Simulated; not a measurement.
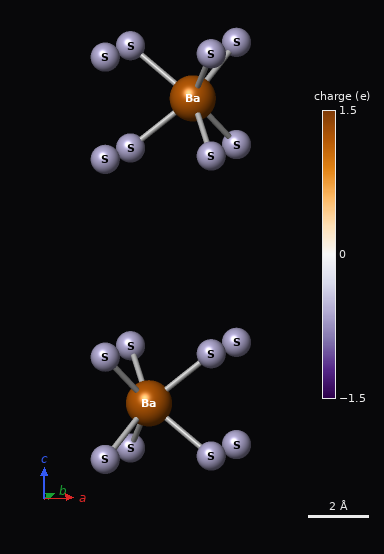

This ball-and-stick model is shown from the side at a slight tilt. The cell isn't outlined and the vacuum is left out. The atoms of this BaS2 cell are coloured by their Bader charge.

Computational set-up: DFT, PAW plane waves, PBE, an energy cutoff of 420 eV, Brillouin-zone sampling on a 10×10×2 mesh, Fermi-Dirac smearing of 0.1 eV, no spin polarisation.

**Give the charges by element.**

Most positive: Ba; most negative: S. Charges: about Ba +1.2 e; S -0.6 e.

About the cell: it is a generated cell, made by putting these elements into a known structure type (the compound may or may not exist in this form), and it is unrelaxed. It went into a calculation with the program.

At this level of theory the cell isn't at rest (compressed, at 10 GPa and force components up to 1.7 eV/Å), so its distances can differ from those at equilibrium, the more so the softer the solid.

Time and hardware: the run behind this (6 atoms in its input) needed 82 s (wall time) on one thread (processor not recorded). The program was a development build.
